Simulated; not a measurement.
System: Ba₂HfTiO₆, space group Pmm2 (No. 25) (cell built by us, not taken from a database).

Input of the run:
```
crystal:
  lattice:
    - [4.078633944, 0.0, 0.0]
    - [0.0, 8.0679775598, 0.0]
    - [0.0, 0.0, 4.1297009393]
  atoms:
    - { symbol: Ba, position: [0.5, 0.2586065144, 0.4176242272] }
    - { symbol: Hf, position: [0.0, 0.0, 0.9263872471] }
    - { symbol: O, position: [0.5, 0.0, 0.9296954443] }
    - { symbol: O, position: [0.0, 0.2602351538, 0.9396781507] }
    - { symbol: O, position: [0.0, 0.0, 0.4295234788] }
    - { symbol: Ba, position: [0.5, 0.7413934856, 0.4176242272] }
    - { symbol: Ti, position: [0.0, 0.5, 0.8946407472] }
    - { symbol: O, position: [0.5, 0.5, 0.9320976038] }
    - { symbol: O, position: [0.0, 0.7397648462, 0.9396781507] }
    - { symbol: O, position: [0.0, 0.5, 0.453056743] }
kpoints:
  mp_grid: { grid: [6, 4, 6] }
hamiltonian:
  xc: pbesol
scf:
  occupations: { method: fixed }
phonons:
  method: dfpt
  dielectric: true
  qpoints: [[0, 0, 0]]
  rigid_motions: translations
```

Command:
```bash
dft run input.yaml --threads 4 --pin off --max-ram 6451MiB --backend cpu --events-out ev --progress --plain --runs-dir out
```

Computed with an electronic-structure code: perturbation theory at the zone centre of a relaxed insulator, optical modes (intensities summed over a level), dielectric tensors and Born charges, a negative frequency is imaginary, spin-unpolarised plane waves. Level: PBEsol.

periodic directions 3; potentials PAW; wave cutoff 420 eV; k mesh 6×4×6.

Describe the result: the infrared spectrum of the zone-centre phonons.

One mode is imaginary, the softest at 220.7i cm⁻¹, so the structure is dynamically unstable. The strongest infrared line is at 143.1 cm⁻¹, followed by 498.2 (79 % of it), 541.3 (62 % of it) and 340.8 (53 % of it).

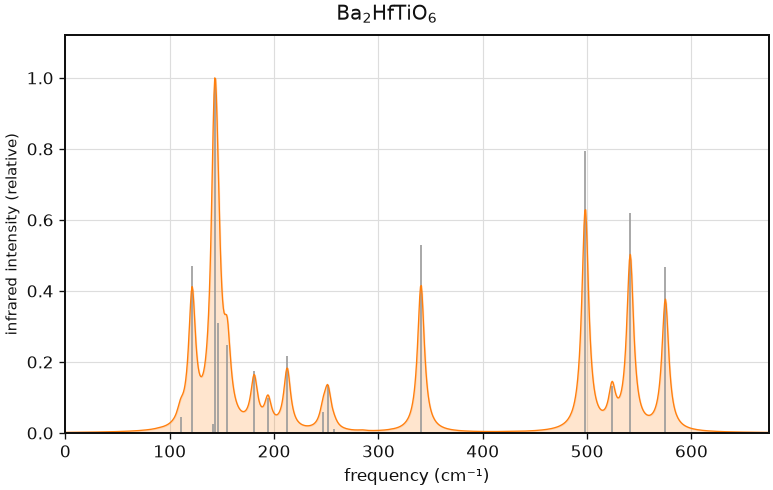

Lines are broadened by Lorentzians of 8 cm⁻¹ full width; the spectrum is scaled to its strongest line. These are zero-field (TO) frequencies; inactive modes don't show. Modes with imaginary frequency are left out of the spectrum.

The PBEsol phonon run behind this took 9.9 min on 4 threads of AMD EPYC 7R43 (Zen 3), with a peak memory of 2.9 GiB. The host was shared with other jobs. The program was a development build.
